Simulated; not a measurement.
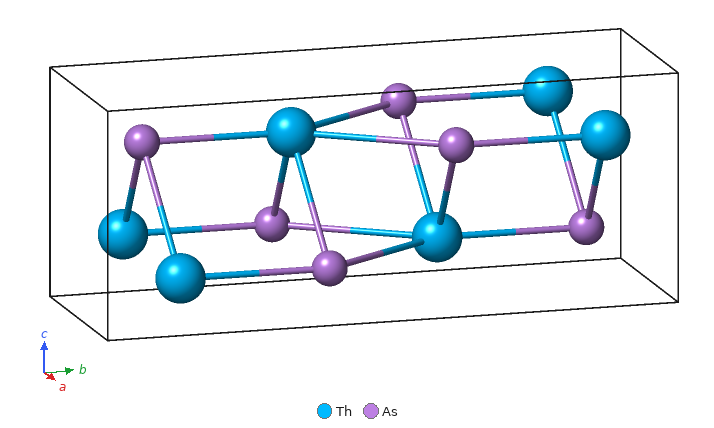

Shown here is a ball-and-stick view of the crystal, taken slightly off an axis. The frame is the conventional unit cell; atoms at its boundary are shown with their periodic copies.

ThAs, space group Cmcm (No. 63), a = 3.938 Å, b = 11.557 Å, c = 4.572 Å, α = 90.00°, β = 90.00°, γ = 90.00°. The model was built from a structure type filled with these elements by a generator (whether the compound takes this form wasn't checked). Earlier steps of the study may have refined or changed the cell and positions. An electronic-structure calculation with the program was run on it.

This one geometry was computed with an electronic-structure code (DFT, plane waves, PAW) at five levels of theory: LDA, PBE with spin-orbit coupling, r2SCAN, PBEsol and PBE.

Question: Which level gives the highest pressure at this volume, and what does that say about its equilibrium volume?

Answer: Highest: PBE with spin-orbit coupling (-0.2 GPa), r2SCAN (0.0 GPa) and PBE (-0.1 GPa), which points to the largest equilibrium volume. Lowest, with the smallest volume: LDA (-5.3 GPa). Levels within 0.5 GPa of each other can't be told apart.

Question: How does the band gap change with the level of theory?

Answer: All levels give a metal.

Question: Collect the results in a table.

Answer:
| level | cutoff (eV) | k-mesh of the run's cell | gap (eV) | pressure (GPa) |
| --- | --- | --- | --- | --- |
| LDA | 420 | 10×10×8 | metal | -5.3 |
| PBE with spin-orbit coupling | 420 | 10×10×8 | metal | -0.2 |
| r2SCAN | 500 | 10×10×8 | metal | 0.0 |
| PBEsol | 420 | 10×10×8 | metal | -3.6 |
| PBE | 420 | 10×10×8 | metal | -0.1 |

Gaps are taken on the k-mesh, the band path or extra points of each run.

Wall times with 4 atoms in the input: PBEsol single point, 17 s; LDA single point, 20 s; r2SCAN single point, 37 s; PBE single point, 73 s; PBE single point with spin-orbit coupling, 2.2 min. They ran on 2 threads (processor not recorded). The times give a sense of scale, and aren't a controlled comparison. The program was a development build.
